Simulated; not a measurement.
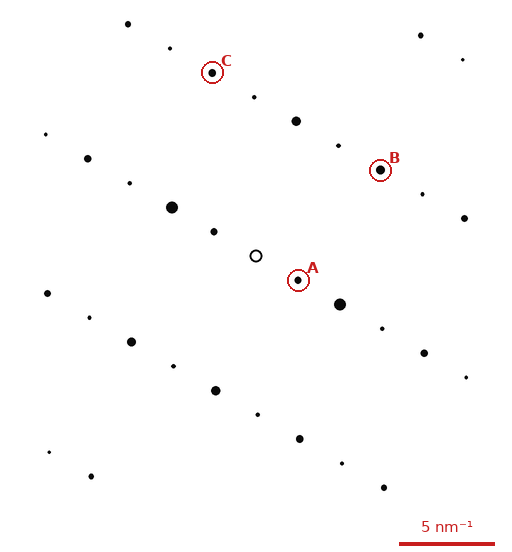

The pattern is a kinematic simulation for 200 kV electrons (no multiple scattering; isotropic B = 0.5 Å²). The zone axis points towards the electron source and the pattern is seen from the source side.

Crystal: ThTe, space group R-3m (No. 166), a = 4.24 Å, c = 11.72 Å (hexagonal axes). Structure: coordinates from a relaxation at fixed volume with the program, DFT PBEsol, scalar-relativistic, plane waves, PAW; the starting structure was generated, so it need not be a known form of this composition.

Spot A is indexed 0 0 -3 and spot B -1 3 -4.

What are the indices of the remaining marked spot?

Answer. C = −4A + B = -1 3 8 (d = 1.007 Å).

Find the zone axis.

Answer. The cross product of A and B is parallel to [310]; every spot obeys hu + kv + lw = 0.

What are the spacings of A and B and the angle between them?

Answer. d(A) = 3.905 Å, d(B) = 1.254 Å, and the angle is 64.7°.

Timing: the PBEsol fixed-volume relaxation behind this (2 atoms in its input) took 4.4 s on 4 threads of Arm Neoverse V1. The host was shared with other jobs. The program was a development build.
